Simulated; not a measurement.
# ZrC/CaO/ZrC under bias, part 3 of 4

Wanted: I(V) for ZrC/CaO/ZrC. Both electrodes are ZrC rock salt(001); the barrier is CaO rock salt(001) (non-polar). In the first transport cell, after relaxation, the nearest pair of electrode and barrier is Zr–O at 2.44 Å, along the normal, at the lower face and Zr–O at 2.44 Å, along the normal, at the upper one. All share a net of side 3.33 Å, which strains the lower electrode by +0.0 % and the barrier by -2.5 %, against typed lattice constants near PBE's. The first steps treat the bulk electrodes alone.

PBE DFT, plane waves, PAW files (the session's first sound run).

So far. Step 3 (Relaxing the interfaces): The largest force component on a free atom ends at 0.0088 eV/Å. At one or more of this run's solves the program warned of density in the dipole ramp over its bound, where dipole, forces and levels can be off.

## Step 4: Current under bias

This step: PBE DFT, plane waves, PAW files; current against voltage, self-consistent between two reservoirs.

System of this step: ZrC/CaO/ZrC. The cell holds 54 atoms: 24 C, 24 Zr, 3 O and 3 Ca. Its edges and angles: a = 3.330 Å, b = 3.330 Å, c = 75.648 Å, α = 90.0°, β = 90.0°, γ = 90.0°. Regions: left electrode, 24 atoms (12 C and 12 Zr); barrier, 6 atoms (3 O and 3 Ca); right electrode, 24 atoms (12 C and 12 Zr). Vacuum lies along c.

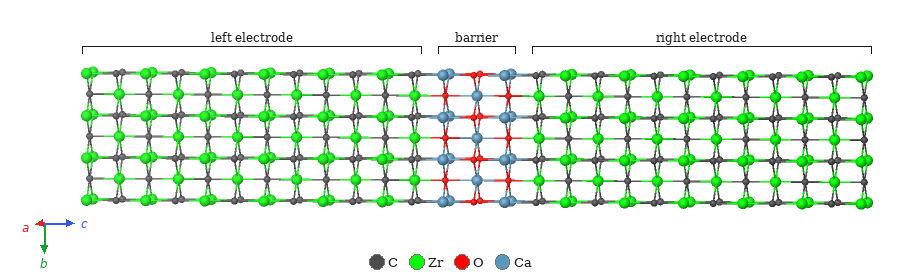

The cell of this step (carbon dark grey, zirconium green, oxygen red, calcium blue). 1×3×1 cells are drawn. Some periodic images of atoms are drawn too.

Under bias the potential drop changes the barrier, so density and potential are solved anew at each voltage between two reservoirs. The leads must hold the reservoirs as well as the screening charge.

input.yaml reads:

```yaml
crystal:
  lattice:
    - [3.33, 0.0, 0.0]
    - [0.0, 3.33, 0.0]
    - [0.0, 0.0, 75.6475757411]
  atoms:
    - { symbol: C, position: [0.5, 0.5, 0.0925343599] }
    - { symbol: Zr, position: [0.0, 0.0, 0.0925343599] }
    - { symbol: C, position: [0.0, 0.0, 0.1236463417] }
    - { symbol: Zr, position: [0.5, 0.5, 0.1236463417] }
    - { symbol: C, position: [0.5, 0.5, 0.1547583234] }
    - { symbol: Zr, position: [0.0, 0.0, 0.1547583234] }
    - { symbol: C, position: [0.0, 0.0, 0.1858703052] }
    - { symbol: Zr, position: [0.5, 0.5, 0.1858703052] }
    - { symbol: C, position: [0.5, 0.5, 0.2169822869] }
    - { symbol: Zr, position: [0.0, 0.0, 0.2169822869] }
    - { symbol: C, position: [0.0, 0.0, 0.2480942687] }
    - { symbol: Zr, position: [0.5, 0.5, 0.2480942687] }
    - { symbol: C, position: [0.5, 0.5, 0.2792062505] }
    - { symbol: Zr, position: [0.0, 0.0, 0.2792062505] }
    - { symbol: C, position: [0.0, 0.0, 0.3103182322] }
    - { symbol: Zr, position: [0.5, 0.5, 0.3103182322] }
    - { symbol: C, position: [0.5, 0.5, 0.341430214] }
    - { symbol: Zr, position: [0.0, 0.0, 0.341430214] }
    - { symbol: C, position: [0.0, 0.0, 0.3725421957] }
    - { symbol: Zr, position: [0.5, 0.5, 0.3725421957] }
    - { symbol: C, position: [0.5, 0.5, 0.4036541775] }
    - { symbol: Zr, position: [0.0, 0.0, 0.4036541775] }
    - { symbol: C, position: [0.0, 0.0, 0.4345642495] }
    - { symbol: Zr, position: [0.5, 0.5, 0.434569143] }
    - { symbol: O, position: [0.5, 0.5, 0.4668198529] }
    - { symbol: Ca, position: [0.0, 0.0, 0.4675166652] }
    - { symbol: O, position: [0.0, 0.0, 0.4999041827] }
    - { symbol: Ca, position: [0.5, 0.5, 0.5000958195] }
    - { symbol: O, position: [0.5, 0.5, 0.5331801457] }
    - { symbol: Ca, position: [0.0, 0.0, 0.5324833329] }
    - { symbol: C, position: [0.0, 0.0, 0.5654357509] }
    - { symbol: Zr, position: [0.5, 0.5, 0.5654308546] }
    - { symbol: C, position: [0.5, 0.5, 0.5963458225] }
    - { symbol: Zr, position: [0.0, 0.0, 0.5963458225] }
    - { symbol: C, position: [0.0, 0.0, 0.6274578043] }
    - { symbol: Zr, position: [0.5, 0.5, 0.6274578043] }
    - { symbol: C, position: [0.5, 0.5, 0.658569786] }
    - { symbol: Zr, position: [0.0, 0.0, 0.658569786] }
    - { symbol: C, position: [0.0, 0.0, 0.6896817678] }
    - { symbol: Zr, position: [0.5, 0.5, 0.6896817678] }
    - { symbol: C, position: [0.5, 0.5, 0.7207937495] }
    - { symbol: Zr, position: [0.0, 0.0, 0.7207937495] }
    - { symbol: C, position: [0.0, 0.0, 0.7519057313] }
    - { symbol: Zr, position: [0.5, 0.5, 0.7519057313] }
    - { symbol: C, position: [0.5, 0.5, 0.7830177131] }
    - { symbol: Zr, position: [0.0, 0.0, 0.7830177131] }
    - { symbol: C, position: [0.0, 0.0, 0.8141296948] }
    - { symbol: Zr, position: [0.5, 0.5, 0.8141296948] }
    - { symbol: C, position: [0.5, 0.5, 0.8452416766] }
    - { symbol: Zr, position: [0.0, 0.0, 0.8452416766] }
    - { symbol: C, position: [0.0, 0.0, 0.8763536583] }
    - { symbol: Zr, position: [0.5, 0.5, 0.8763536583] }
    - { symbol: C, position: [0.5, 0.5, 0.9074656401] }
    - { symbol: Zr, position: [0.0, 0.0, 0.9074656401] }
kpoints:
  mp_grid: { grid: [8, 8, 1] }
scf:
  occupations: { method: fermi_dirac, width: 0.1 }
  max_iter: 150
hamiltonian:
  xc: pbe
output:
  current_voltage:
    bias: [0.5, 1.5, -0.5, -1.5]
    kmesh: [16, 16]
    leads: [[10, 12], [42, 44]]
    electrode_ends: [23, 31]
  write_potential: true
  write_density: true
  volumetric_format: npy
  elf: true
```

Run with:

```bash
dft run input.yaml --threads 4 --pin off --max-ram 16384MiB --backend cpu --events-out ev --progress --plain --runs-dir out
```

Numbers of over 12 decimals in the logs are rounded to 6 here.

Log:

```text
[...]
Crystal: 54 atoms, lattice volume = 838.848 Å³
Basis set: ecut = 420 eV, 16509 PW (Γ)
Bands: 270, of which v1, the nominal top of the filled ones, is band 216 counted from 1 (215 counted from 0)
Symmetry: 8 space group operations
[...]
k-points: 15 of 64
[...]
SCF iter   1: F=—  HF=-113635.861086 eV  |F-HF|=—  |Δ(HF+E_count)|=         —  Δρ=2.37e-3  dr2=2.50e0  ethr=1.77e-3  ⟨swp⟩=13.3  Hψ=23007  notcnv=0  defer=61
[...]
SCF iter  10: F=-113635.797384 eV  HF=-113635.797384 eV  |F-HF|=2.57e-8  |Δ(HF+E_count)|=   1.06e-8  Δρ=1.37e-6  dr2=3.11e-8  ethr=2.31e-11  ⟨swp⟩=19.0  Hψ=16178  notcnv=0
SCF 1 converged in 10 iterations: F = -113635.797384 eV  dr2 = 3.11e-8
[...]
bias +0 V, iteration  1: dr2 8.53e-2 eV, mean Fermi level 11.4269 eV
bias +0 V, iteration  2: dr2 2.18e-2 eV, mean Fermi level 11.4281 eV
bias +0 V, iteration  3: dr2 6.68e-4 eV, mean Fermi level 11.4294 eV
bias +0 V, iteration  4: dr2 1.19e-5 eV, mean Fermi level 11.4303 eV
bias +0 V, iteration  5: dr2 2.46e-6 eV, mean Fermi level 11.4307 eV
bias +0 V, iteration  6: dr2 3.47e-7 eV, mean Fermi level 11.4310 eV
bias +0 V, iteration  7: dr2 8.43e-8 eV, mean Fermi level 11.4310 eV
bias +0.5 V, iteration  1: dr2 6.53e1 eV, mean Fermi level 11.4512 eV
bias +0.5 V, iteration  2: dr2 5.17e0 eV, mean Fermi level 11.4362 eV
bias +0.5 V, iteration  3: dr2 2.45e-1 eV, mean Fermi level 11.4314 eV
bias +0.5 V, iteration  4: dr2 3.52e-3 eV, mean Fermi level 11.4309 eV
bias +0.5 V, iteration  5: dr2 4.12e-4 eV, mean Fermi level 11.4303 eV
bias +0.5 V, iteration  6: dr2 5.86e-5 eV, mean Fermi level 11.4305 eV
bias +0.5 V, iteration  7: dr2 3.45e-5 eV, mean Fermi level 11.4305 eV
bias +0.5 V, iteration  8: dr2 3.08e-6 eV, mean Fermi level 11.4304 eV
bias +0.5 V, iteration  9: dr2 5.11e-7 eV, mean Fermi level 11.4305 eV
bias +0.5 V, iteration 10: dr2 1.04e-7 eV, mean Fermi level 11.4304 eV
bias +0.5 V, iteration 11: dr2 2.81e-8 eV, mean Fermi level 11.4304 eV
bias +1.5 V, iteration  1: dr2 6.82e1 eV, mean Fermi level 11.4529 eV
bias +1.5 V, iteration  2: dr2 2.25e1 eV, mean Fermi level 11.4410 eV
bias +1.5 V, iteration  3: dr2 2.07e0 eV, mean Fermi level 11.4356 eV
bias +1.5 V, iteration  4: dr2 1.13e-1 eV, mean Fermi level 11.4312 eV
bias +1.5 V, iteration  5: dr2 5.29e-3 eV, mean Fermi level 11.4308 eV
bias +1.5 V, iteration  6: dr2 5.10e-3 eV, mean Fermi level 11.4303 eV
bias +1.5 V, iteration  7: dr2 8.98e-4 eV, mean Fermi level 11.4302 eV
bias +1.5 V, iteration  8: dr2 1.73e-4 eV, mean Fermi level 11.4301 eV
bias +1.5 V, iteration  9: dr2 9.57e-5 eV, mean Fermi level 11.4301 eV
bias +1.5 V, iteration 10: dr2 2.77e-5 eV, mean Fermi level 11.4301 eV
bias +1.5 V, iteration 11: dr2 7.97e-6 eV, mean Fermi level 11.4301 eV
bias +1.5 V, iteration 12: dr2 8.31e-7 eV, mean Fermi level 11.4301 eV
bias +1.5 V, iteration 13: dr2 8.63e-8 eV, mean Fermi level 11.4301 eV
bias -0.5 V, iteration  1: dr2 1.76e-3 eV, mean Fermi level 11.4298 eV
bias -0.5 V, iteration  2: dr2 1.70e-4 eV, mean Fermi level 11.4298 eV
bias -0.5 V, iteration  3: dr2 3.87e-5 eV, mean Fermi level 11.4303 eV
bias -0.5 V, iteration  4: dr2 5.58e-6 eV, mean Fermi level 11.4304 eV
bias -0.5 V, iteration  5: dr2 6.87e-7 eV, mean Fermi level 11.4305 eV
bias -0.5 V, iteration  6: dr2 2.55e-7 eV, mean Fermi level 11.4305 eV
bias -0.5 V, iteration  7: dr2 1.05e-7 eV, mean Fermi level 11.4305 eV
bias -0.5 V, iteration  8: dr2 1.85e-8 eV, mean Fermi level 11.4305 eV
bias -1.5 V, iteration  1: dr2 6.87e1 eV, mean Fermi level 11.4535 eV
bias -1.5 V, iteration  2: dr2 2.59e1 eV, mean Fermi level 11.4427 eV
bias -1.5 V, iteration  3: dr2 1.50e0 eV, mean Fermi level 11.4343 eV
bias -1.5 V, iteration  4: dr2 6.81e-2 eV, mean Fermi level 11.4314 eV
bias -1.5 V, iteration  5: dr2 7.01e-3 eV, mean Fermi level 11.4309 eV
bias -1.5 V, iteration  6: dr2 5.34e-3 eV, mean Fermi level 11.4305 eV
bias -1.5 V, iteration  7: dr2 6.93e-4 eV, mean Fermi level 11.4304 eV
bias -1.5 V, iteration  8: dr2 1.88e-4 eV, mean Fermi level 11.4303 eV
bias -1.5 V, iteration  9: dr2 9.41e-5 eV, mean Fermi level 11.4302 eV
bias -1.5 V, iteration 10: dr2 2.97e-5 eV, mean Fermi level 11.4302 eV
bias -1.5 V, iteration 11: dr2 5.93e-6 eV, mean Fermi level 11.4302 eV
bias -1.5 V, iteration 12: dr2 5.53e-7 eV, mean Fermi level 11.4302 eV
bias -1.5 V, iteration 13: dr2 5.45e-8 eV, mean Fermi level 11.4302 eV
transmission: 244 of 2430 steps passed
transmission: 486 of 2430 steps passed
[...]
transmission: 2430 of 2430 steps passed
WARN: The output density's exchange-correlation potential varies sharply where the density is thin. Do not read a vacuum level from v_tot or v_xc, or from such a field of the output density. On a cell that repeats whose density bears no net charge and no dipole along the vacuum's axis use v_es (v_loc + v_h of the components); under efield.dipole_correction with no amplitude use v_es + v_field, which holds any externa [...]
SCF converged after 10 iterations
Free energy (F): -113635.797384 eV
[...]
Internal energy: -113635.561870 eV  (E = F + TS)
E sigma→0 (E₀):  -113635.679627 eV
Entropy (-TS):   -0.235514 eV (-4.361 meV/atom)
Fermi energy:    11.420215 eV
[...]
--- Band table (eV; the first three rows and the last of 15) ---
  k-point 0: bands = [... 212 lower, 11.4604, 11.4604, 11.5513, 11.5513, 11.5541, 11.5541, 11.7429, 11.7454, ... 50 higher]
  k-point 1: bands = [... 212 lower, 11.2929, 11.3102, 11.3422, 11.3428, 11.8155, 11.8158, 11.8233, 11.8237, ... 50 higher]
  k-point 2: bands = [... 212 lower, 10.2296, 10.2436, 10.3954, 10.4077, 12.9461, 12.9465, 12.9894, 12.9902, ... 50 higher]
  k-point 14: bands = [... 212 lower, 11.1763, 11.1763, 11.1767, 11.1767, 11.4142, 11.4360, 11.5916, 11.5919, ... 50 higher]
--- Current–voltage curve ---
  leads      : [10, 12] from 7.00 to 30.54 and [42, 44] from 45.11 to 68.65 Å, reservoirs outside 21.98 and 53.67
  electrodes : end at 32.87 and 42.77 Å
  density    : 396 bands, filled at a thermal energy of 1.000e-1 eV; current at 300 K
  bias (V)   current (A)   every other point   every other energy   edges, levels   drop (V)   electrons moved   misfit (meV)   iterations
        +0      0.0000e0            0.0000e0             0.0000e0        0.0000e0     +0.000            0.00e0           48.1   7
      +0.5     7.3111e-8           4.5563e-8            7.3109e-8      6.3761e-10     +0.493           6.36e-3           47.7   11
      +1.5     4.4987e-7           3.0279e-7            4.5222e-7       1.3454e-8     +1.474           1.88e-2           46.1   13
      -0.5    -7.3271e-8          -4.5668e-8           -7.3281e-8       1.0888e-9     -0.493          -6.37e-3           47.2   8
      -1.5    -4.3509e-7          -2.7798e-7           -4.3561e-7      1.9601e-10     -1.474          -1.89e-2           45.7   13
  At 0 V the conductance is 2.2578e-7 S, 2.0361e12 S/m².
```

It took 87 min on 4 threads of Arm Neoverse V1, shared host; peak memory 9.4 GiB; 5.5 h of CPU time.

Numbers from this step:

| Item | Value |
| --- | --- |
| free energy | -113635.7974 eV |
| Fermi energy | 11.42 eV |
| conductance at zero bias | 2.04e12 S/m² |

Checks by voltage:

```
bias (V)  current density (ampere/m²)  current on every other mesh point (ampere)  drop across the junction (V)  electrons moved  electrons in bound states  misfit, lower lead (eV)  misfit, upper lead (eV)  iterations
    -1.5                     -3.92e12                                    -2.78e-7                        -1.474         -0.01887                   0.001197                  0.04465                   0.0457          13
    -0.5                     -6.61e11                                    -4.57e-8                       -0.4926        -0.006366                    3.09e-4                  0.04715                  0.04723           8
       0                            0                                           0                             0                0                          0                  0.04813                  0.04763           7
     0.5                      6.59e11                                     4.56e-8                        0.4926         0.006362                    3.11e-4                  0.04775                  0.04668          11
     1.5                      4.06e12                                     3.03e-7                         1.474          0.01882                   0.001199                  0.04613                  0.04435          13
```

Cell area 11.089 Å^2. Current through one cell against bias:

```csv
bias (V),current through one cell (nA)
-1.50,-435
-0.50,-73.3
0.00,0
0.50,73.1
1.50,450
```

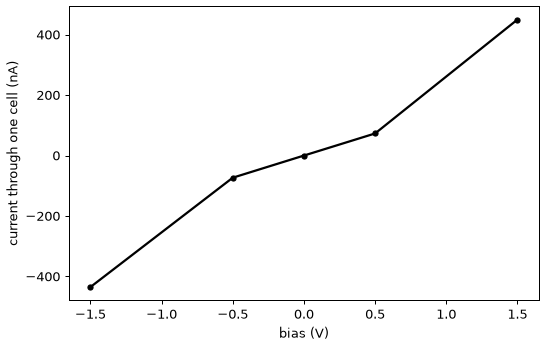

Current through one cell against bias.

Bias 0 V. Transmission and channels, zone mean against energy, zero at the mean Fermi level:

| energy (eV) | transmission | channels, left | channels, right |
| --- | --- | --- | --- |
| -0.259 | 0.00542 | 0.391 | 0.391 |
| -0.233 | 0.00543 | 0.391 | 0.391 |
| -0.207 | 0.00540 | 0.359 | 0.359 |
| -0.181 | 0.00539 | 0.359 | 0.359 |
| -0.155 | 0.00541 | 0.344 | 0.344 |
| -0.129 | 0.00552 | 0.359 | 0.359 |
| -0.103 | 0.00514 | 0.359 | 0.359 |
| -0.078 | 0.00518 | 0.344 | 0.344 |
| -0.052 | 0.00493 | 0.359 | 0.359 |
| -0.026 | 0.00177 | 0.312 | 0.312 |
| 0.000 | 0.00211 | 0.281 | 0.281 |
| 0.026 | 0.00277 | 0.312 | 0.312 |
| 0.052 | 0.00231 | 0.305 | 0.305 |
| 0.078 | 0.00238 | 0.336 | 0.336 |
| 0.103 | 0.00243 | 0.398 | 0.398 |
| 0.129 | 0.00337 | 0.352 | 0.352 |
| 0.155 | 0.00443 | 0.352 | 0.352 |
| 0.181 | 0.00293 | 0.352 | 0.352 |
| 0.207 | 0.00264 | 0.352 | 0.352 |
| 0.233 | 0.00264 | 0.383 | 0.414 |
| 0.259 | 0.00277 | 0.445 | 0.445 |

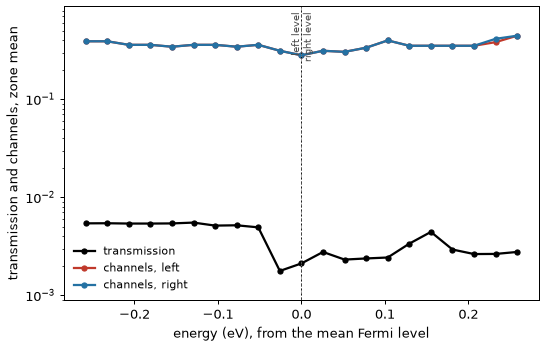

Transmission and channels, zone mean against energy.

Bias 1.5 V. Table of transmission and channels, zone mean by energy, zero at the mean Fermi level:

```csv
energy (eV),transmission,"channels, left","channels, right"
-1.008,0.00553,1.82,0.391
-0.801,0.00639,1.48,0.344
-0.776,0.00711,1.48,0.359
-0.595,0.00307,1.30,0.352
-0.465,0.00618,1.27,0.445
-0.388,0.00570,1.16,0.508
-0.233,0.00800,0.953,0.508
-0.207,0.00760,1.02,0.508
0.000,0.00564,0.781,0.648
0.103,0.0109,0.75,0.680
0.207,0.00257,0.672,0.730
0.388,6.8e-4,0.453,1
0.595,5.5e-4,0.344,0.984
0.801,0.00159,0.336,0.984
1.008,0.00385,0.445,1.16
```

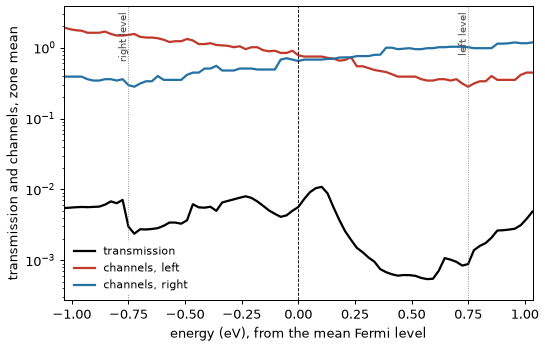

Transmission and channels, zone mean against energy.

Bias -1.5 V. The transmission and channels, zone mean by energy, zero at the mean Fermi level:

```
energy (eV)  transmission  channels, left  channels, right
     -1.008       0.00569           0.391             1.82
     -0.905       0.00584           0.344             1.62
     -0.801       0.00667           0.344             1.48
     -0.776       0.00798           0.359             1.48
     -0.698       0.00275           0.312             1.42
     -0.595       0.00307           0.352             1.30
     -0.491       0.00369           0.414             1.33
     -0.465       0.00610           0.445             1.25
     -0.388       0.00577           0.508             1.16
     -0.310       0.00684           0.477             1.06
     -0.233       0.00758           0.508            0.953
     -0.207       0.00697           0.508             1.02
     -0.103       0.00433           0.492            0.906
      0.000       0.00646           0.648            0.781
      0.078        0.0107           0.680             0.75
      0.103       0.00967           0.680             0.75
      0.207       0.00213           0.730            0.672
      0.310        1.0e-3           0.762            0.516
      0.388        6.4e-4               1            0.453
      0.491        5.9e-4           0.984            0.391
      0.595        5.4e-4           0.984            0.344
      0.698        9.2e-4            1.03            0.359
      0.801       0.00153           0.984            0.336
      0.905       0.00258            1.14            0.352
      1.008       0.00374            1.16            0.445
```

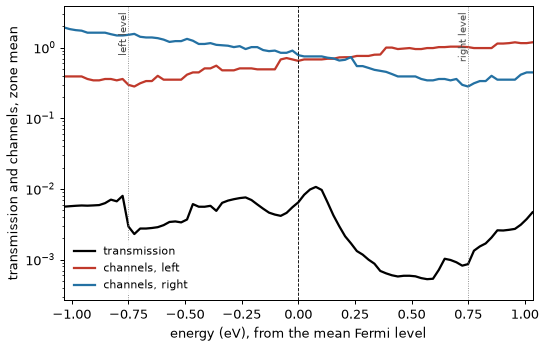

Transmission and channels, zone mean against energy.

The Hartree potential energy less that at 0 V, planar mean by z:

| z (Å) | 0.5 V (eV) | 1.5 V (eV) | -0.5 V (eV) | -1.5 V (eV) |
| --- | --- | --- | --- | --- |
| 0 | -0.00144 | -5.4e-4 | -0.00142 | -4.2e-4 |
| 10 | 0.247 | 0.743 | -0.248 | -0.743 |
| 20 | 0.247 | 0.742 | -0.245 | -0.732 |
| 30 | 0.240 | 0.711 | -0.240 | -0.720 |
| 40 | -0.142 | -0.423 | 0.142 | 0.417 |
| 50 | -0.246 | -0.734 | 0.246 | 0.734 |
| 60 | -0.248 | -0.741 | 0.249 | 0.746 |
| 70 | -0.241 | -0.722 | 0.240 | 0.722 |

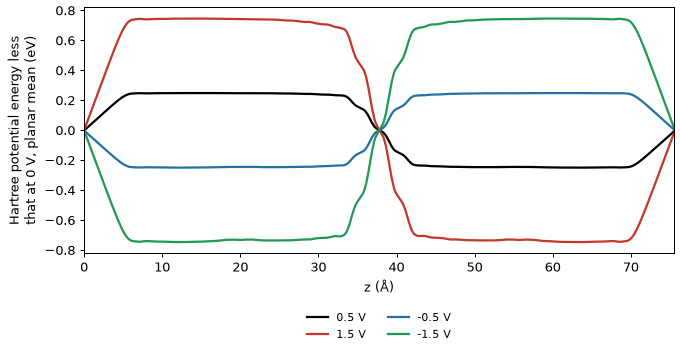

Hartree potential energy less that at 0 V, planar mean against z.

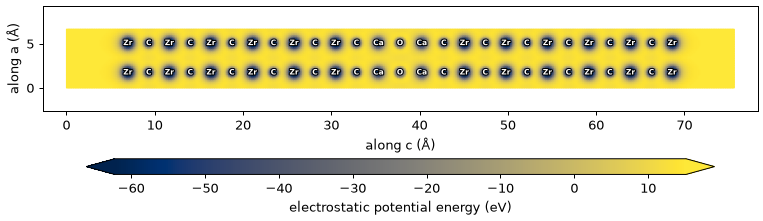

Electrostatic potential energy in the ca plane at fractional y = 0.000, with atoms of Zr and C and Ca and O within 0.2 Å of it. With pseudopotentials it is smooth inside the atoms' cores, unlike the true potential. The map starts off the cell's origin, so that atoms lie inside it.

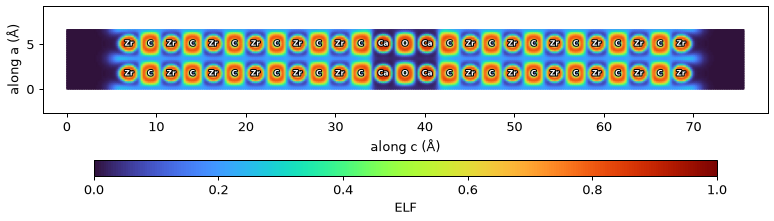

ELF in the ca plane at fractional y = 0.000, with atoms of Zr and C and Ca and O within 0.2 Å of it. It is the smooth field of the valence electrons, not physical close to the nuclei. The map starts off the cell's origin, so that atoms lie inside it.

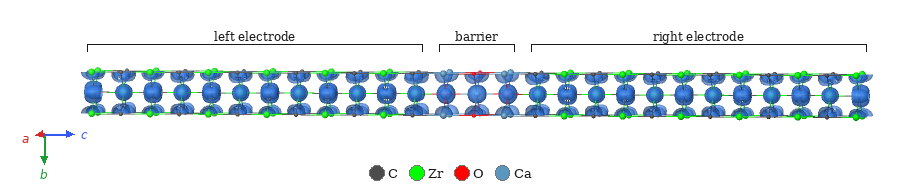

Surface of ELF = 0.79.

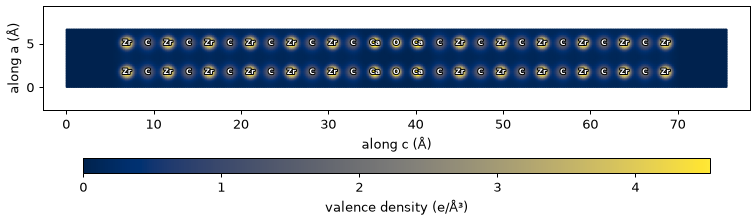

Valence density in the ca plane at fractional y = 0.000, with atoms of Zr and C and Ca and O within 0.2 Å of it. It is the smooth field of the valence electrons, not physical close to the nuclei. The map starts off the cell's origin, so that atoms lie inside it.

All 5 points reached self-consistency. On every other mesh point the currents change by up to 38 %. The leads' potential repeats within 48 meV, on the large side, so longer leads could move the currents.

(Continued in part 4 of 4.)

[Logs are printed without paths, hosts, clocks, repeated set-up lines and the standing remarks that a program may print on its own settings, such as how far it seeks lower states.]

[Hosts, paths, dates, database ids (printed as entryN), source tags and the programs' standing remarks are cut or masked in the printed files.]
